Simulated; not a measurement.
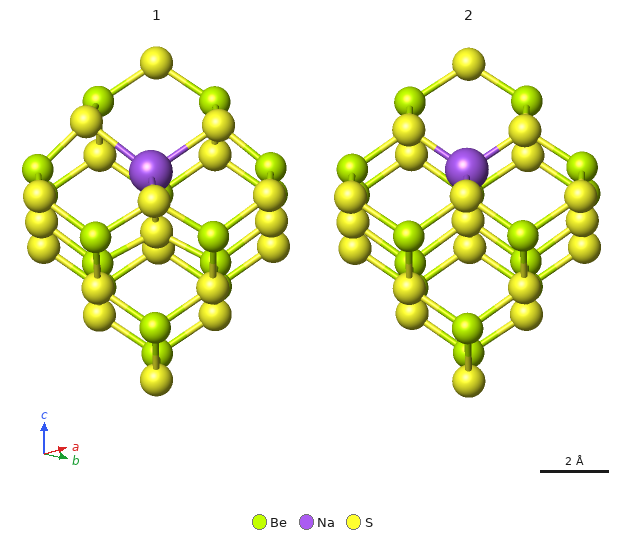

Two geometries of a defect cell of composition Be$_{31}$NaS$_{32}$ (cell charge +1), drawn at one scale. One is the start of a relaxation, the other its converged end. A ball-and-stick model of the atoms within 5.0 Å of the atom that moves most (axes of the cell of the calculation (origin shifted)), seen from a free direction.

Level of theory: DFT, PBEsol, PAW, plane waves. (plane-wave cutoff 420 eV; k-point mesh 1 × 1 × 1; mesh shifted by (0.25, 0.25, 0.25); collinear spin; atoms relaxed in a fixed cell; force threshold 0.03 eV/Å; at most 80 steps)

Question: Which geometry has the lower energy?

Answer: Structure 1 is the relaxed one. After 6 geometry steps the energy has fallen by 3.462 eV per cell of the calculation. Largest force component: 3.6 eV/Å at the start, 0.019 eV/Å at the end. The atom that moves furthest is an S atom (0.42 Å roughly along [−1 1 −1]). By element the largest moves are S 0.42 Å, Na 0.14 Å, Be 0.10 Å. The cell doesn't change. Near-neighbour distances that change, for instance: Na–S 2.076 → 2.466 Å, Na–S 2.114 → 2.466 Å, Be–S 2.136 → 2.031 Å, Be–S 2.154 → 2.053 Å. Among the angles between lasting bonds that change: Be–S–Na 109.4° → 96.2°, S–Be–S 110.7° → 97.9°, S–Be–S 108.8° → 97.9°.

Limits of the set-up: the cell is charged, on a uniform background, and energies carry no finite-size correction.

Time and hardware: the run behind this (64 atoms in its input, 2 SCF iterations) took 4.7 s on one NVIDIA GB200 GPU, with 8 threads of Arm Neoverse V2. The command was `dft run in.yaml --threads 8 --pin off --max-ram 118750MiB --runs-dir r --events-out ev --progress --plain --backend cuda --devices 0, --max-vram 170GiB`. The host was shared, so the time is rough. The program was a development build.
